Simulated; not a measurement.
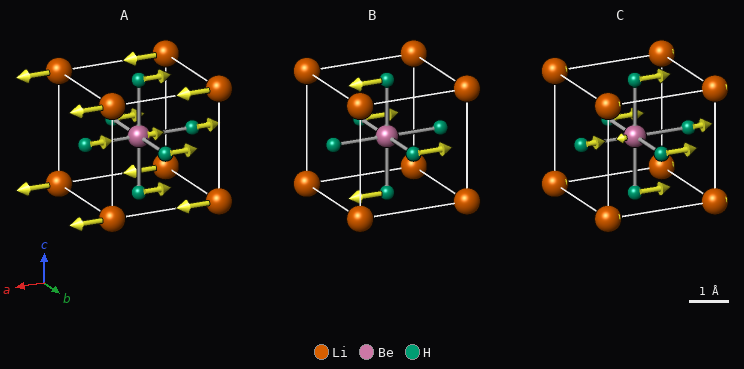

Modes of solid LiBeH$_{3}$ (a generated structure) at a fixed volume, space group Pm-3m (No. 221), at the zone centre (one member of each degenerate set). The yellow arrows give the relative displacements of the atoms. Style: ball-and-stick. Shown: the cell of the calculation, from a free direction. Only the shorter bonds are drawn.

Level of theory: DFT PBE+D3(BJ), scalar-relativistic, plane waves, PAW.

Frequencies are those without the non-analytic (LO–TO) term.

Which are infrared-active and which Raman-active?

Answer. A is T₁u, infrared-active by symmetry (154 cm⁻¹). B is T₂u, silent by symmetry (neither infrared- nor Raman-active) (832 cm⁻¹). C is T₁u, infrared-active by symmetry (584 cm⁻¹). The crystal has a centre of inversion, so no mode is both.

The PBE+D3(BJ) phonon run behind this took 44 s (wall time) on 2 threads of AMD EPYC (Zen 3), with a peak memory of 0.62 GiB. The host was shared, and the program was a development build.
